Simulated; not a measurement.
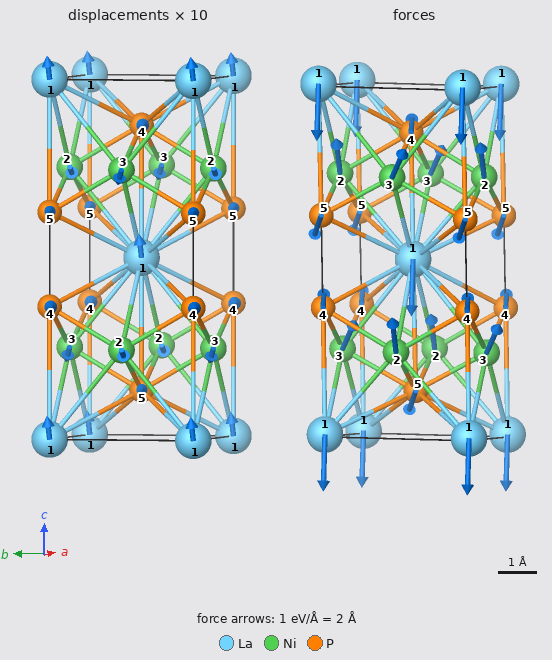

Left: a crystal of LaNi₂P₂ (built on the ThCr2Si2 type), with blue arrows for the displacements applied to it (without the part that the change of the cell carries along). Right: the displaced structure with the computed forces. Besides, the cell is strained by +1.7 % roughly along [1 2 0], −3.7 % along [1 −1 1], none along the third axis (volume −2.1 %). A ball-and-stick model of the conventional cell (2 times the calculation's cell), seen from a free direction. Lengths and directions refer to the drawn axes.

Level of theory: DFT PBE, scalar-relativistic, plane waves, PAW. Settings: plane-wave cutoff 420 eV; k-point mesh 10 × 10 × 10; occupations gaussian; smearing width 0.05 eV; collinear spin.

Question: Describe the distortion and the response.

Answer: Atoms are displaced by up to 0.07 Å (root mean square over those that move 0.06 Å) relative to the cell: La1 0.07 Å along [−1 0 2], Ni2 0.07 Å roughly along [3 0 −1], P4 0.06 Å along [−3 −1 0]. No relaxation follows. Some distances before and after: La–Ni 3.142 → 2.976 to 3.239 Å, La–P 3.568 → 3.411 to 3.534 Å, La–P 3.106 → 3.006 to 3.217 Å, Ni–P 2.309 → 2.205 to 2.417 Å. The space group (tolerance 0.01 Å) goes from I4/mmm (No. 139) to P1 (No. 1). It costs 33.6 meV per atom. The pressure goes from 0.0 to 3.8 GPa. The principal stresses (compression positive) are 8.7 GPa along [2 −3 2], 3.1 GPa roughly along [3 1 −1], −0.3 GPa roughly along [0 3 1]. The largest force is 0.77 eV/Å, on La1, along [−1 0 −3]. The forces mostly point back along the displacements (cosine −0.93). It is metallic before and after.

Wall time of the runs with 5 atoms in the input: PBE cell relaxation, 89 s; PBE single point, 2.5 min. They ran on 4 threads of Arm Neoverse V2. Launch command: `dft run input.yaml --threads 4 --pin off --max-ram 8192MiB --backend cpu --events-out ev --progress --plain --runs-dir out`. The times give a sense of scale, and aren't a controlled comparison. The hosts were shared, and the program was a development build.
